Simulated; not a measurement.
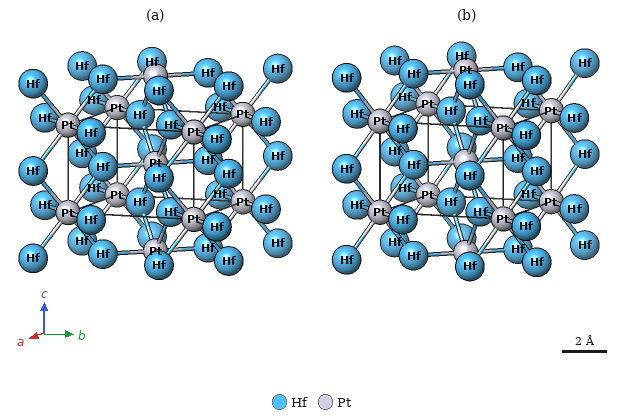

The structure of a crystal of Hf₂Pt (built on the rutile_136 type) before (left) and after (right) a relaxation, at one scale.

The picture is a ball-and-stick view of the cell of the calculation, seen slightly off an axis.

Case: rutile type (P4_2/mnm, No. 136).

These are results of an electronic-structure code, DFT PBE, scalar-relativistic, plane waves, PAW, not measurements. (plane-wave cutoff 420 eV; k-point mesh 6 × 6 × 10; occupations gaussian; smearing width 0.1 eV; no spin polarisation; cell and atoms relaxed; force threshold 0.01 eV/Å; at most 80 steps)

> Describe what moved and what it gained.

The largest moves relative to the cell, 0.037 Å, are those of Hf atoms. Pt stays in place. Cell: a = b 6.139 → 6.015 Å (−2.0 %), c 4.011 → 4.176 Å (+4.1 %). Volume −0.1 %. Some distances before and after: Hf–Hf 3.465 → 3.321 Å, Hf–Pt 2.650 → 2.668 Å, Hf–Pt 2.609 → 2.592 Å. Among the angles between lasting bonds that change: Pt–Hf–Pt 98.4° → 103.0°, Hf–Pt–Hf 81.6° → 77.0°, Hf–Pt–Hf 98.4° → 103.0°. The space group stays P4_2/mnm (No. 136). After 4 accepted moves (6 points after the start) the energy has fallen by 14.1 meV per cell of the calculation. The largest force component goes from 0.0035 to under 0.0001 eV/Å. The pressure goes from 0.09 to 0.00 GPa. The line search rejected the trial step at point 3 of the run, counted from 0. The SCF was repeated once at an unchanged geometry on a basis and grid sized afresh for the cell, which shifted the energy by 0.1 meV per cell of the calculation at most.

Time and hardware: the PBE cell relaxation behind this (6 atoms in its input) needed 6.2 min (wall time) on one thread of Intel Xeon Platinum 8375C (Ice Lake), with a peak memory of 0.86 GiB. Launch command: `dft run input.yaml --threads 1 --pin off --max-ram 2560MiB --backend cpu --events-out ev --progress --plain --runs-dir out`. The host was shared with other jobs. The program was a development build.
